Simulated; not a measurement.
System: NiO.

Input file:

```
crystal:
  lattice:
    - [2.50461538, 0.0, 0.0]
    - [0.0, 2.50461538, 0.0]
    - [0.0, 0.0, 2.50461538]
  atoms:
    - { symbol: Ni, position: [0.0, 0.0, 0.0], spin: 0.8 }
    - { symbol: O, position: [0.5, 0.5, 0.5] }
hamiltonian:
  xc: pbe
  pseudopotentials: { kind: paw }
magnetization:
  spin_polarized: true
  initial_magnetization: 0.8
  spin_locking: { lock_magnetization: hard }
kpoints:
  mp_grid: { grid: [9, 9, 9] }
scf:
  occupations: { method: fermi_dirac, width: 0.05 }
  lower_state_search: "off"
output:
  forces: true
  stress: true
  eigenvalues: true
  write_density: true
  write_potential: true
  elf: true
  volumetric_format: npy
```

Launched as:

```sh
dft run input.yaml --threads 2 --pin off --max-ram 5632MiB --backend cpu --events-out ev --progress --plain --runs-dir out
```

Below, planes, directions and counts refer to the conventional cell (a = 2.50 Å, b = 2.50 Å, c = 2.50 Å, α = 90.00°, β = 90.00°, γ = 90.00°).

Space group Pm-3m; a generated structure, not necessarily the stable one; built by placing these elements on a known structure type; computed pressure about 26 GPa in this cell; spin-polarised.

The calculation used Kohn-Sham DFT of a periodic cell, PBE, built-in PAW.

Question: What can the converged valence pseudo-density, electron localisation function and spin density tell about the bonding?

Answer: Ni–O (2.17 Å): ρ at the midpoint is about 0.41 e/Å³; the ELF peaks at about 0.80 in the valence shell of O, 0.6 Å from its nucleus, and is about 0.15 at the midpoint (no localised pair shows between them).
The largest spin moments sit on Ni: +0.6 μB in one cell of 2 atoms, with smaller moments on other sites: O (up to +0.17 μB): parallel main moments (a ferromagnetic arrangement) in this solution. The cell of the calculation (2 atoms) carries 0.8 μB of net spin moment.

Question: Does the calculation give a band gap?

Answer: It has no gap at the Fermi level in this calculation; for some compounds with open d or f shells that is a failure of the functional, or of the magnetic order tried, and not a property.

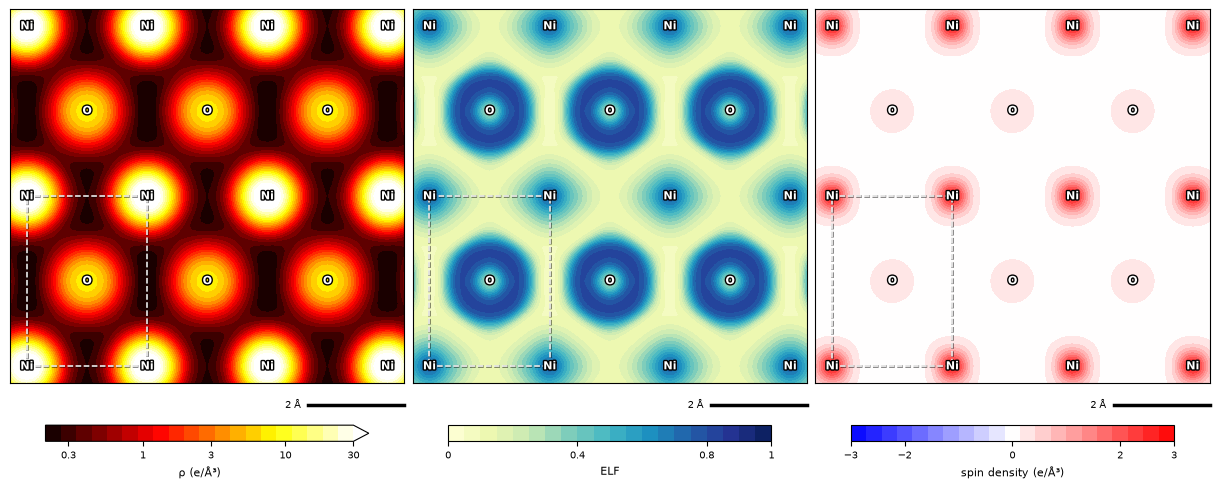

Computed valence pseudo-density, electron localisation function and spin density on the (101̄) plane of the conventional cell, in this order. 

Core electrons are frozen (PAW), and the valence fields are smoothed inside the atomic spheres.

The PBE single point behind this (2 atoms in its input) took 3.3 s on 2 threads of AMD EPYC 7571, with a peak memory of 0.3 GiB. The host was shared, so the time is rough. The program was a development build.
